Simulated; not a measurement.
# Run report: B, geometry relaxation (part 2 of 2)

B (P4/mmm, 3 atoms in the cell); DFT, PBE, plane waves, PAW, no spin polarisation; cutoff 420 eV, 18×18×14 k-mesh, tetrahedron_uncorrected. The structure was made by a generator, so it may or may not be a known phase. The settings are looser than a standard set-up, so the numbers are not reference values.

Geometry of the input (Å; fractional positions):
```
2.4820  0.0000  0.0000
0.0000  2.4820  0.0000
0.0000  0.0000  3.4286
B  0.5000  0.5000  0.2518
B  0.5000  0.5000  0.7482
B  0.0000  0.0000  0.0000
```

### What the program printed, continued
```
relax step   8: F+E_penalty+E_count = -464.41883866 eV  Δ(F+E_penalty+E_count) = +1.172e-4 eV  max|allowed force component| = 6.126e-4 eV/Å  Δτ_max = 0.0000 Å  P = -0.002 GPa  Ω = 20.861 Å³  energy of the carried Pulay correction = -6.300e-6 eV  (3 SCF iters, dr2 threshold 2.81e-8 eV, accepted)
iter 1 solved again at ethr=1.74e-7 eV; its pass at ethr=3.10e-3 eV (dr2=1.57e-5 eV) is discarded
SCF iter   1: F=—  HF=-464.419491 eV  |F-HF|=—  |Δ(HF+E_count)|=         —  Δρ=7.26e-5  dr2=1.01e-7  ethr=1.74e-7  ⟨swp⟩=3.0  Hψ=43180  notcnv=0
SCF iter   2: F=—  HF=-464.419032 eV  |F-HF|=—  |Δ(HF+E_count)|=   4.59e-4  Δρ=3.62e-5  dr2=3.82e-8  ethr=1.13e-9  ⟨swp⟩=3.0  Hψ=9560  notcnv=0
SCF iter   3: F=—  HF=-464.419032 eV  |F-HF|=—  |Δ(HF+E_count)|=   1.31e-7  Δρ=6.81e-6  dr2=4.21e-9  ethr=4.24e-10  ⟨swp⟩=2.4  Hψ=7647  notcnv=0
SCF iter   4: F=—  HF=-464.419032 eV  |F-HF|=—  |Δ(HF+E_count)|=  9.14e-10  Δρ=2.94e-6  dr2=8.62e-10  ethr=4.68e-11  ⟨swp⟩=2.8  Hψ=7518  notcnv=0
SCF iter   5: F=—  HF=-464.419032 eV  |F-HF|=—  |Δ(HF+E_count)|=  1.07e-10  Δρ=1.83e-6  dr2=3.03e-10  ethr=9.57e-12  ⟨swp⟩=1.1  Hψ=4001  notcnv=0
SCF iter   6: F=-464.419032 eV  HF=-464.419032 eV  |F-HF|=4.55e-13  |Δ(HF+E_count)|=  2.23e-11  Δρ=2.55e-7  dr2=4.81e-12  ethr=1.00e-12  ⟨swp⟩=4.1  Hψ=19393  notcnv=0
SCF 9 converged in 6 iterations: F = -464.419032 eV  dr2 = 4.81e-12
relax step   9: F+E_penalty+E_count = -464.41903170 eV  Δ(F+E_penalty+E_count) = -1.930e-4 eV  max|allowed force component| = 1.148e-3 eV/Å  Δτ_max = 0.0000 Å  P = +0.029 GPa  Ω = 20.861 Å³  stress off target by 9.00e-2 GPa  SCF on the basis re-selected at this cell (its energy is not comparable with the rows above)  (6 SCF iters)
basis re-selected at this cell: Δ(F+E_penalty+E_count) = -1.930e-4 eV, ΔP = +0.031 GPa vs the last step (what re-selecting the basis moved, of the pressure what is left beyond the Pulay correction that the steps carried, after the strain that the cell walked since its last selection, with what the two solves' SCF thresholds leave and, on support functions, any second-order correction that the steps lacked; it is no measure of the basis error at this ecutwfc). This SCF's stress stands 9.00e-2 GPa from its target on what of the cell is left free (relax.cell.stress_tol is 5.00e-2 GPa) and its largest allowed force component is 1.15e-3 eV/Å (relax.f_tol is 1.00e-2 eV/Å): not within both, so this SCF does not close the relaxation
Crystal: 3 atoms, lattice volume = 20.862 Å³
iter 1 solved again at ethr=2.97e-9 eV; its pass at ethr=3.10e-3 eV (dr2=2.67e-7 eV) is discarded
SCF iter   1: F=—  HF=-464.419422 eV  |F-HF|=—  |Δ(HF+E_count)|=         —  Δρ=4.24e-5  dr2=2.99e-7  ethr=2.97e-9  ⟨swp⟩=2.8  Hψ=34656  notcnv=0
SCF iter   2: F=—  HF=-464.418962 eV  |F-HF|=—  |Δ(HF+E_count)|=   4.59e-4  Δρ=7.56e-6  dr2=1.06e-8  ethr=2.25e-10  ⟨swp⟩=3.7  Hψ=19175  notcnv=0
SCF iter   3: F=-464.418962 eV  HF=-464.418962 eV  |F-HF|=3.35e-10  |Δ(HF+E_count)|=   2.26e-9  Δρ=3.03e-6  dr2=1.16e-9  ethr=1.18e-10  ⟨swp⟩=2.8  Hψ=15975  notcnv=0
SCF 10 converged in 3 iterations: F = -464.418962 eV  dr2 = 1.16e-9
relax step  10: F+E_penalty+E_count = -464.41896242 eV  Δ(F+E_penalty+E_count) = +6.928e-5 eV  max|allowed force component| = 1.601e-4 eV/Å  Δτ_max = 0.0000 Å  P = +0.002 GPa  Ω = 20.862 Å³  energy of the carried Pulay correction = -7.008e-5 eV  (3 SCF iters, dr2 threshold 2.03e-8 eV, accepted)
iter 1 solved again at ethr=1.68e-7 eV; its pass at ethr=3.10e-3 eV (dr2=1.51e-5 eV) is discarded
SCF iter   1: F=—  HF=-464.419460 eV  |F-HF|=—  |Δ(HF+E_count)|=         —  Δρ=1.42e-5  dr2=1.78e-8  ethr=1.68e-7  ⟨swp⟩=3.1  Hψ=43225  notcnv=0
SCF iter   2: F=—  HF=-464.419000 eV  |F-HF|=—  |Δ(HF+E_count)|=   4.60e-4  Δρ=7.28e-6  dr2=4.83e-9  ethr=1.97e-10  ⟨swp⟩=3.4  Hψ=11578  notcnv=0
SCF iter   3: F=—  HF=-464.419000 eV  |F-HF|=—  |Δ(HF+E_count)|=  5.07e-10  Δρ=4.69e-6  dr2=1.84e-9  ethr=5.36e-11  ⟨swp⟩=1.0  Hψ=3969  notcnv=0  defer=2
SCF iter   4: F=—  HF=-464.419000 eV  |F-HF|=—  |Δ(HF+E_count)|=  7.33e-11  Δρ=5.02e-7  dr2=7.11e-11  ethr=2.05e-11  ⟨swp⟩=3.0  Hψ=7751  notcnv=0
SCF iter   5: F=-464.419000 eV  HF=-464.419000 eV  |F-HF|=6.14e-12  |Δ(HF+E_count)|=  1.51e-11  Δρ=3.56e-7  dr2=1.55e-11  ethr=1.00e-12  ⟨swp⟩=5.9  Hψ=15274  notcnv=0
SCF 11 converged in 5 iterations: F = -464.419000 eV  dr2 = 1.55e-11
relax step  11: F+E_penalty+E_count = -464.41899994 eV  Δ(F+E_penalty+E_count) = -3.752e-5 eV  max|allowed force component| = 1.765e-4 eV/Å  Δτ_max = 0.0000 Å  P = +0.004 GPa  Ω = 20.862 Å³  stress off target by 6.23e-3 GPa  SCF on the basis re-selected at this cell (its energy is not comparable with the rows above)  (5 SCF iters)
```

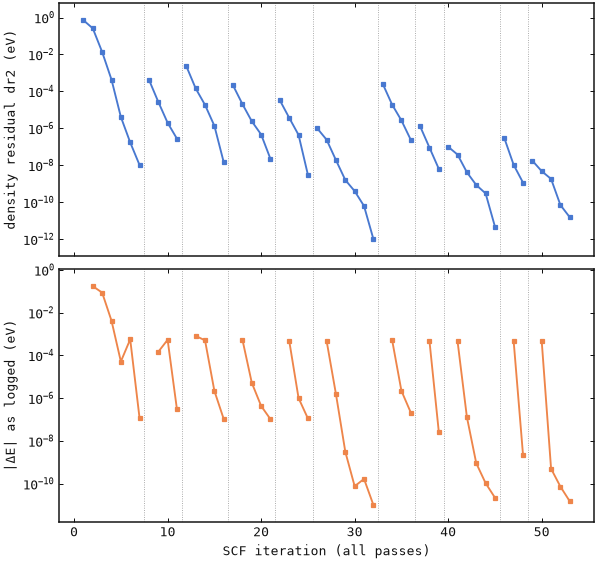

**Figure 1.** Convergence of the self-consistent field: density residual dr2 and size of the energy change against the SCF iteration. The dotted lines part the SCF passes of the relaxation: geometry steps, rejected trials and re-solves on a re-selected basis. The 11 passes take 3 to 7 iterations each, 53 in all.

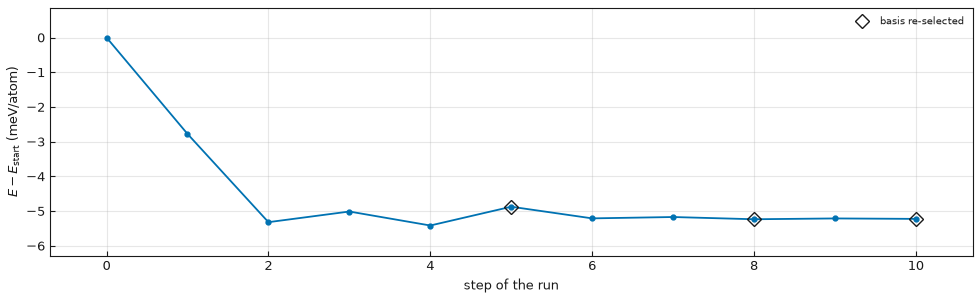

**Figure 2.** Progress of the relaxation, step by step (the first geometry is step 0 here and step 1 in the log).

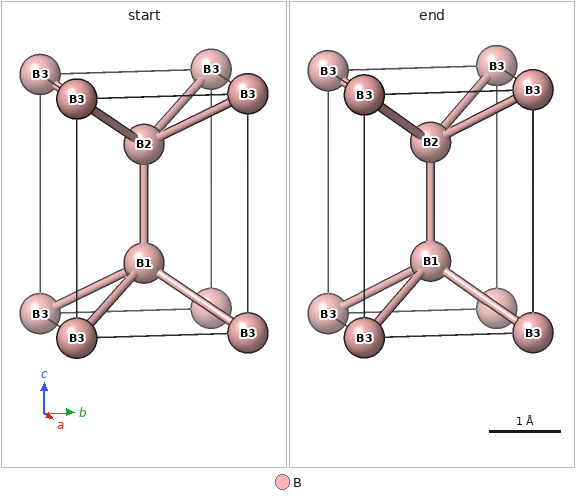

**Figure 3.** Before (left) and after (right) the relaxation, at one scale (ball-and-stick view of the cell of the calculation, seen slightly off an axis). The largest moves relative to the cell, 0.012 Å, are those of B1 and B2. The drawn cell changes as follows: a = b 2.482 → 2.448 Å (−1.4 %), c 3.429 → 3.483 Å (+1.6 %); the volume changes by −1.2 %. Among the contacts that change: B1–B2 1.727 → 1.779 Å, B1–B3 1.956 → 1.946 Å. Among the angles that change: B3–B1–B3 127.6° → 125.6°. The space group stays P4/mmm (No. 123). After 7 geometry steps the energy has fallen by 5.2 meV per atom. Largest force component: 0.24 eV/Å at the start, 0.00018 eV/Å at the end. The pressure goes from −0.42 to 0.00 GPa. 2 further SCFs at an unchanged geometry re-selected the plane-wave basis for the new cell. The energy change given includes the shifts at the re-selections in mid-walk, which come without any move. A last SCF at the same geometry on a re-selected plane-wave basis shifts the energy by next to nothing (0.0 meV per atom). (Atoms are counted from 1 in the order of the input.)

```
basis re-selected at this cell: Δ(F+E_penalty+E_count) = -3.752e-5 eV, ΔP = +0.002 GPa vs the last step (what re-selecting the basis moved, of the pressure what is left beyond the Pulay correction that the steps carried, after the strain that the cell walked since its last selection, with what the two solves' SCF thresholds leave and, on support functions, any second-order correction that the steps lacked; it is no measure of the basis error at this ecutwfc). This SCF's stress stands 6.23e-3 GPa from its target on what of the cell is left free (relax.cell.stress_tol is 5.00e-2 GPa) and its largest allowed force component is 1.76e-4 eV/Å (relax.f_tol is 1.00e-2 eV/Å): within both
SCF converged after 5 iterations
Free energy (F): -464.419000 eV
Harris-Foulkes:  -464.419000 eV  (|F-HF|=6.14e-12)
Internal energy: -464.418975 eV  (E = F + TS)
E sigma→0 (E₀):  -464.419000 eV
Entropy (-TS):   -0.000025 eV (-0.008 meV/atom)
Fermi energy:    10.366106 eV
--- Per-component energies (eV) ---
  E_band       = 34.640344
  E_kinetic    = 152.044966
  E_local      = -51.321477  (includes V_loc(G=0)·N_el)
  E_nonlocal   = 35.090620
  E_hartree    = 10.175520
  E_xc         = -103.500354
  E_vxc        = -115.120359  (∫ρ·V_xc dr)
  E_paw        = -227.666425  (= ΣΔE_a)
  E_vpaw       = -6.404355  (= ΣTr[D̂ρ^β])
  E_aug_tail   = -0.000095  (compensation charges beyond the density's cutoff)
  E_ewald      = -279.241729
  E_smearing   = -0.000025  (= −TS)
  E_closure    = -0.000000  (closes the sum)
  Σ components = -464.419000   (vs F -464.419000, Δ=0.00e0)
--- Forces (eV/Å), atoms counted from 1 ---
  atom   1  B     -0.00000000     0.00000000    -0.00017646
  atom   2  B      0.00000000     0.00000000     0.00017646
  atom   3  B     -0.00000000    -0.00000000     0.00000000
  max |Σ_I F_I| component: 3.45e-31 eV/Å
--- Stress (GPa, compression-positive) ---
        0.003514       0.000000       0.000000
        0.000000       0.003514       0.000000
        0.000000       0.000000       0.006231
  P = ⅓ Tr σ = 0.0044 GPa (0.044 kbar)
--- Band table (eV; the first three rows and the last of 440) ---
  k-point 0: bands = ["-6.1548", "3.5861", "4.9717", "10.3868", "10.3868", "19.3088", "20.2496", "20.2496", "20.5057"]
  k-point 1: bands = ["-6.1161", "2.8792", "5.7557", "10.4214", "10.4214", "19.2574", "19.9065", "19.9065", "20.5558"]
  k-point 2: bands = ["-6.0033", "1.8348", "7.0256", "10.5324", "10.5324", "19.1070", "19.1531", "19.1531", "20.7046"]
  k-point 439: bands = ["3.5148", "3.5148", "4.7809", "7.1550", "8.6058", "8.6058", "8.7864", "11.1245", "22.9881"]
--- Relaxed structure (8 steps of the walk, 8 accepted, 3 SCFs on fresh bases) ---
  F+E_penalty+E_count = -464.41899994 eV   max|allowed force component| = 1.765e-4 eV/Å   (the final SCF, on the basis selected at the relaxed cell)
  cell:  # Å, volume = 20.8624 Å³
    - [2.4475579967475407, 1.0335234845596469e-34, 0.0]
    - [1.0335234845596469e-34, 2.4475579967475407, 0.0]
    - [0.0, 0.0, 3.4825515644992913]
  atoms:
    - { symbol: B, position: [0.5, 0.5, 0.25535504790215086] }
    - { symbol: B, position: [0.5, 0.5, 0.744644952097849] }
    - { symbol: B, position: [7.355392350743161e-35, 1.323566480696915e-35, 4.2162796047992324e-20] }
```

### Trajectory as extended XYZ (Å, eV, eV/Å), 11 frames, from step=1 to step=11
```
3
Lattice="2.4820 0.0000 0.0000 0.0000 2.4820 0.0000 0.0000 0.0000 3.4286" Properties=species:S:1:pos:R:3:forces:R:3 step=1 energy=-464.40333 pressure_GPa=-0.42
B     1.2410    1.2410    0.8633    0.0000   0.0000   0.2424
B     1.2410    1.2410    2.5653    0.0000   0.0000  -0.2424
B     0.0000    0.0000    0.0000    0.0000   0.0000   0.0000
3
Lattice="2.4716 0.0000 0.0000 0.0000 2.4716 0.0000 0.0000 0.0000 3.4433" Properties=species:S:1:pos:R:3:forces:R:3 step=2 energy=-464.41165 pressure_GPa=-0.16
B     1.2358    1.2358    0.8699    0.0000   0.0000   0.1975
B     1.2358    1.2358    2.5734    0.0000   0.0000  -0.1975
B     0.0000    0.0000    0.0000    0.0000   0.0000   0.0000
3
Lattice="2.4574 0.0000 0.0000 0.0000 2.4574 0.0000 0.0000 0.0000 3.4617" Properties=species:S:1:pos:R:3:forces:R:3 step=3 energy=-464.41928 pressure_GPa=0.23
B     1.2287    1.2287    0.8831    0.0000   0.0000  -0.0674
B     1.2287    1.2287    2.5786    0.0000   0.0000   0.0674
B     0.0000    0.0000    0.0000    0.0000   0.0000   0.0000
3
Lattice="2.4559 0.0000 0.0000 0.0000 2.4559 0.0000 0.0000 0.0000 3.4713" Properties=species:S:1:pos:R:3:forces:R:3 step=4 energy=-464.41836 pressure_GPa=-0.40
B     1.2280    1.2280    0.8839    0.0000   0.0000   0.0406
B     1.2280    1.2280    2.5874    0.0000   0.0000  -0.0406
B     0.0000    0.0000    0.0000    0.0000   0.0000   0.0000
3
Lattice="2.4549 0.0000 0.0000 0.0000 2.4549 0.0000 0.0000 0.0000 3.4682" Properties=species:S:1:pos:R:3:forces:R:3 step=5 energy=-464.41957 pressure_GPa=0.03
B     1.2275    1.2275    0.8840    0.0000   0.0000   0.0001
B     1.2275    1.2275    2.5842    0.0000   0.0000  -0.0001
B     0.0000    0.0000    0.0000    0.0000   0.0000   0.0000
3
Lattice="2.4549 0.0000 0.0000 0.0000 2.4549 0.0000 0.0000 0.0000 3.4682" Properties=species:S:1:pos:R:3:forces:R:3 step=6 energy=-464.41795 pressure_GPa=0.07
B     1.2275    1.2275    0.8840    0.0000   0.0000  -0.0030
B     1.2275    1.2275    2.5842    0.0000   0.0000   0.0030
B     0.0000    0.0000    0.0000    0.0000   0.0000   0.0000
3
Lattice="2.4470 0.0000 0.0000 0.0000 2.4470 0.0000 0.0000 0.0000 3.4829" Properties=species:S:1:pos:R:3:forces:R:3 step=7 energy=-464.41896 pressure_GPa=0.04
B     1.2235    1.2235    0.8894    0.0000   0.0000   0.0042
B     1.2235    1.2235    2.5935    0.0000   0.0000  -0.0042
B     0.0000    0.0000    0.0000    0.0000   0.0000   0.0000
3
Lattice="2.4477 0.0000 0.0000 0.0000 2.4477 0.0000 0.0000 0.0000 3.4821" Properties=species:S:1:pos:R:3:forces:R:3 step=8 energy=-464.41884 pressure_GPa=-0.00
B     1.2238    1.2238    0.8891    0.0000   0.0000  -0.0006
B     1.2238    1.2238    2.5929    0.0000   0.0000   0.0006
B     0.0000    0.0000    0.0000    0.0000   0.0000   0.0000
3
Lattice="2.4477 0.0000 0.0000 0.0000 2.4477 0.0000 0.0000 0.0000 3.4821" Properties=species:S:1:pos:R:3:forces:R:3 step=9 energy=-464.41903 pressure_GPa=0.03
B     1.2238    1.2238    0.8891    0.0000   0.0000  -0.0011
B     1.2238    1.2238    2.5929    0.0000   0.0000   0.0011
B     0.0000    0.0000    0.0000    0.0000   0.0000   0.0000
3
Lattice="2.4476 0.0000 0.0000 0.0000 2.4476 0.0000 0.0000 0.0000 3.4826" Properties=species:S:1:pos:R:3:forces:R:3 step=10 energy=-464.41896 pressure_GPa=0.00
B     1.2238    1.2238    0.8893    0.0000   0.0000  -0.0002
B     1.2238    1.2238    2.5933    0.0000   0.0000   0.0002
B     0.0000    0.0000    0.0000    0.0000   0.0000   0.0000
3
Lattice="2.4476 0.0000 0.0000 0.0000 2.4476 0.0000 0.0000 0.0000 3.4826" Properties=species:S:1:pos:R:3:forces:R:3 step=11 energy=-464.41900 pressure_GPa=0.00
B     1.2238    1.2238    0.8893    0.0000   0.0000  -0.0002
B     1.2238    1.2238    2.5933    0.0000   0.0000   0.0002
B     0.0000    0.0000    0.0000    0.0000   0.0000   0.0000
```

Timing: the run behind this (3 atoms in its input) needed 84 s on one thread of Arm Neoverse N1, with a peak memory of 0.35 GiB. Launch command: `dft run input.yaml --threads 1 --pin off --max-ram 2560MiB --backend cpu --events-out ev --progress --plain --runs-dir out`. The host was shared, and the program was a development build.
